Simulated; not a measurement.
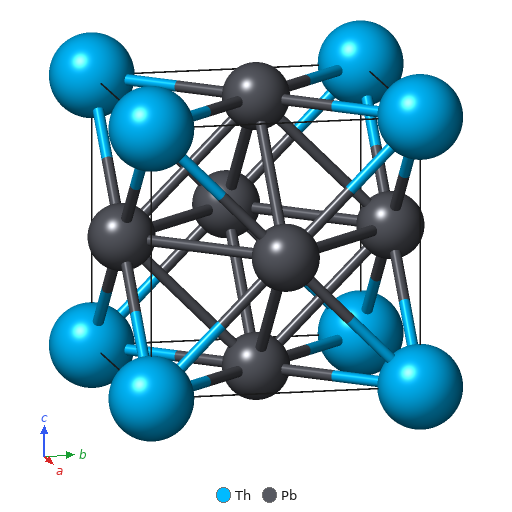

System: ThPb₃, space group Pm-3m (No. 221) (cell built by us, not taken from a database). The picture shows the conventional cell.

Structure:
```
CELL_PARAMETERS angstrom
4.85221 0.00000 0.00000
0.00000 4.85221 0.00000
0.00000 0.00000 4.85221
ATOMIC_POSITIONS crystal
Th 0.00000 0.00000 0.00000
Pb 0.00000 0.50000 0.50000
Pb 0.50000 0.50000 0.00000
Pb 0.50000 0.00000 0.50000
```

One of the inputs:
```
crystal:
  lattice:
    - [4.8522084968, 0.0, 0.0]
    - [0.0, 4.8522084968, 0.0]
    - [0.0, 0.0, 4.8522084968]
  atoms:
    - { symbol: Th, position: [0.0, 0.0, 0.0] }
    - { symbol: Pb, position: [0.0, 0.5, 0.5] }
    - { symbol: Pb, position: [0.5, 0.5, 0.0] }
    - { symbol: Pb, position: [0.5, 0.0, 0.5] }
basis:
  ecutwfc: 420
  ecutrho_ratio: 4
kpoints:
  mp_grid: { grid: [6, 6, 6] }
hamiltonian:
  xc: rpbe
  dispersion: d4
scf:
  occupations: { method: gaussian, width: 0.05 }
output:
  forces: true
  stress: true
  eigenvalues: true
```

Command:
```bash
dft run input.yaml --threads 4 --pin off --max-ram 6144MiB --backend cpu --events-out ev --progress --plain --runs-dir out
```

Calculation: plane-wave density functional theory, PAW datasets, Gaussian smearing 0.05 eV: equation of state, the given zero-pressure cell scaled in volume with shape and atoms relaxed (as far as symmetry leaves them free). Level: RPBE with D4, no spin polarisation. The state reached is without moments.

```
                setting   value
exact exchange fraction       0
          fraction rule   fixed
     exchange screening   0 1/Å
            wave cutoff  420 eV
                 k mesh   6×6×6
```

V(given) is 28.56 Å³/atom.

What does the calculation give for the energy above the given cell and pressure against V/V(given)? The V/V(given) takes the values 0.96, 0.98, 1.00, 1.02, 1.04.

The energy above the given cell is 9.45 meV/atom at V/V(given) 0.96 and 8.36 meV/atom at 1.04; the lowest computed point is at V/V(given) 1.00 (0.00 meV/atom). The pressure falls from 2.83 GPa at V/V(given) 0.96 to −2.24 GPa at 1.04, and changes sign near 1.00. The bulk modulus is 62.3 GPa. The bulk modulus pressure slope is 4.9.

```json
{"V/V(given)": "0.96", "energy above the given cell (meV/atom)": "9.45", "pressure (GPa)": "2.83"}
{"V/V(given)": "0.98", "energy above the given cell (meV/atom)": "2.22", "pressure (GPa)": "1.33"}
{"V/V(given)": "1.00", "energy above the given cell (meV/atom)": "0.00", "pressure (GPa)": "0.00"}
{"V/V(given)": "1.02", "energy above the given cell (meV/atom)": "2.20", "pressure (GPa)": "-1.18"}
{"V/V(given)": "1.04", "energy above the given cell (meV/atom)": "8.36", "pressure (GPa)": "-2.24"}
```

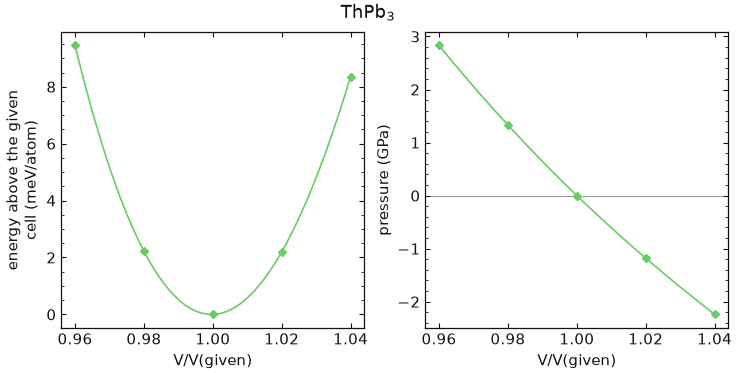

Note: no spin-orbit coupling, which matters for these elements.

Time and hardware: 5 of the runs behind this (inputs of 4 atoms) needed 1.4 to 1.6 s of wall time each (median 1.6 s), on 4 threads of Arm Neoverse V1. The hosts were shared, and the program was a development build.
